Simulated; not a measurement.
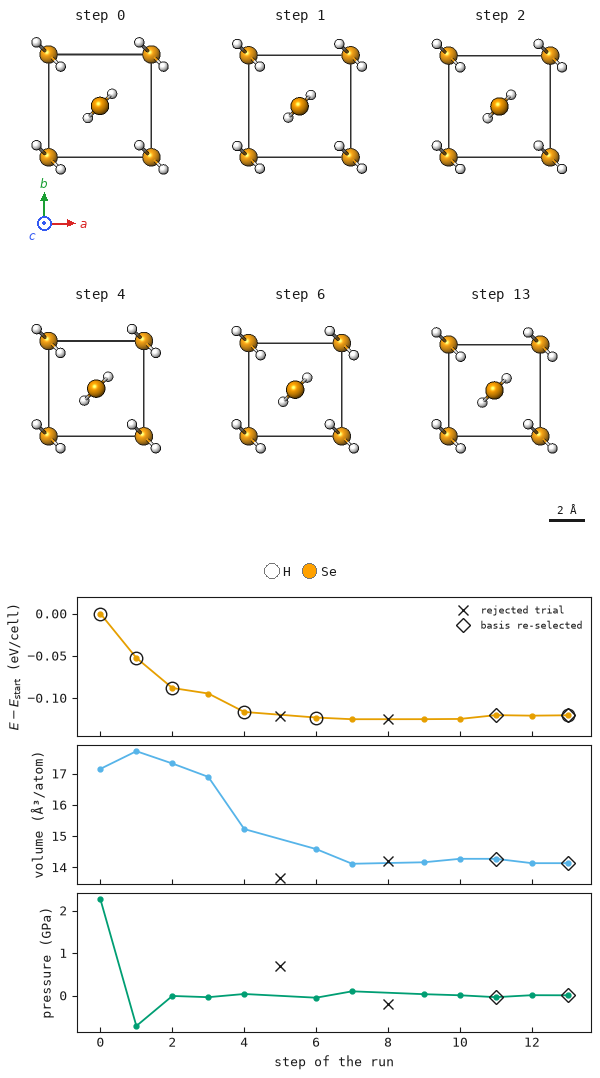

Frames of a relaxation of solid H2Se (built on the rutile_136 type), marked on the history of the run. A ball-and-stick model of the cell of the calculation, seen along the c axis.

Case: rutile type (P4_2/mnm, No. 136).

Computed with an electronic-structure code, DFT PBE, scalar-relativistic, plane waves, PAW. Set-up: plane-wave cutoff 420 eV; k-point mesh 6 × 6 × 12; occupations gaussian; smearing width 0.1 eV; no spin polarisation; cell and atoms relaxed; force threshold 0.01 eV/Å; at most 80 steps.

**What happens along the run?**

The largest moves relative to the cell, 0.11 Å, are those of H atoms. Se stays in place. Cell: a = b 5.939 → 5.299 Å (−10.8 %), c 2.918 → 3.020 Å (+3.5 %). Volume −17.6 %. Near-neighbour distances that change, for instance: H–Se 1.763 → 1.806 Å. The space group stays P4_2/mnm (No. 136). Over 9 accepted moves (13 points after the start) the energy falls by 0.121 eV per cell of the calculation. The largest force component goes from 0.036 to 0.004 eV/Å. The pressure goes from 2.27 to 0.01 GPa. The line search rejected the trial steps at points 5, 8 of the run, counted from 0. The SCF was repeated twice at an unchanged geometry on a basis and grid sized afresh for the cell, which shifted the energy by 4.5 meV per cell of the calculation at most. Energy changes below include the shifts from bases selected anew. From step 0 to 1: H atoms move most (0.06 Å), volume +3.3 %, energy −52.5 meV per cell of the calculation. From step 1 to 2: H atoms move most (0.04 Å), volume −2.2 %, energy −35.6 meV per cell of the calculation. From step 2 to 4: H atoms move most (0.08 Å), volume −12.1 %, energy −28.4 meV per cell of the calculation. From step 4 to 6: H atoms move most (0.03 Å), volume −4.2 %, energy −6.6 meV per cell of the calculation. From step 6 to 13: H atoms move most (0.02 Å), volume −3.1 %, energy +2.7 meV per cell of the calculation.

```tsv
step	E − E(0), meV/atom	largest force component, eV/Å	pressure, GPa	volume, Å³/atom	note
0	0.00	0.0365	2.27	17.153	
1	-8.75	0.1562	-0.72	17.718	
2	-14.69	0.0402	-0.01	17.325	
3	-15.78	0.0249	-0.04	16.896	
4	-19.42	0.0258	0.04	15.225	
5	-20.20	0.0572	0.70	13.662	rejected
6	-20.53	0.0024	-0.05	14.585	
7	-20.86	0.0020	0.10	14.114	
8	-20.77	0.0017	-0.20	14.199	rejected
9	-20.85	0.0012	0.03	14.162	
10	-20.81	0.0010	0.01	14.273	
11	-20.05	0.0009	-0.04	14.273	same geometry, new basis
12	-20.16	0.0040	0.01	14.133	
13	-20.08	0.0040	0.01	14.133	same geometry, new basis
```

Timing: a run of the PBE cell relaxation behind this (6 atoms in its input) took 52 s (wall time) on one thread of AMD EPYC 9R45 (Zen 5), with a peak memory of 0.52 GiB. Launch command: `dft run input.yaml --threads 1 --pin off --max-ram 2560MiB --backend cpu --events-out ev --progress --plain --runs-dir out`. The host was shared with other jobs. The program was a development build.
